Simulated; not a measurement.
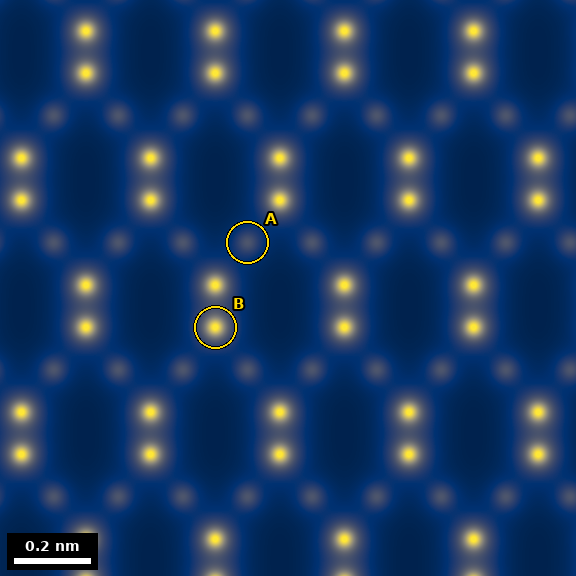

Projected-potential map of ThS (P6_3/mmc, No. 194) along [101]. Computed as the sum of neutral-atom potentials (tabulated electron scattering factors, B = 0.5 Å²) projected along the beam and smoothed by 0.25 Å; brighter is more positive. Model: coordinates from a relaxation at fixed volume with DFT PBEsol, scalar-relativistic, plane waves, PAW; the starting structure was generated, so it need not be a known form of this composition.

**Which atoms make up the marked columns?**

A: S (1 S per 8.12 Å along the beam; about 30 % of the brightest peak). B: Th (1 Th per 8.12 Å along the beam; the brightest kind). Brightness is counted from the darkest point of the image.

Time and hardware: the PBEsol fixed-volume relaxation behind this (4 atoms in its input) took 3.8 s (wall time) on 4 threads (processor not recorded). The program was a development build.
